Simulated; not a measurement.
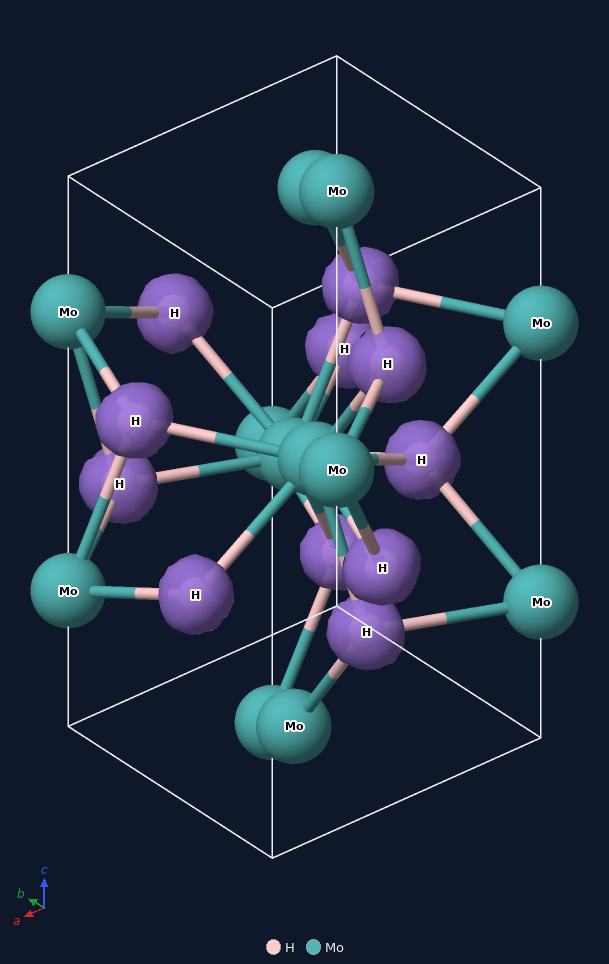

Mo2H3. Isosurface of the ELF at 0.9 (purple), seen at an oblique angle. Only the valence region is drawn (cores and ρ < 0.01 e/Å³ removed). Sticks mark near contacts.

Space group R32; a structure generated by program, which may or may not match a known phase; computed without spin polarisation.

All numbers below come from an electronic-structure code, DFT PBE, scalar-relativistic, plane waves, PAW.

What do the ELF domains correspond to?

At this value the surface marks out nine regions around hydrogen nuclei, counted in one cell of 15 atoms. Any copies at cell faces, edges or corners count once.

Values along some short contacts:
Mo–H (1.90 Å): the ELF climbs to about 1 towards the hydrogen.

Does the calculation give a band gap?

It is gapless in this calculation (a metal or semimetal).

Cost: the PBE cell relaxation behind this (5 atoms in its input) took 82 s of wall time on one thread of Intel Xeon Platinum 8259CL (Skylake/Cascade Lake), with a peak memory of 0.53 GiB. The host was shared, and the program was a development build.
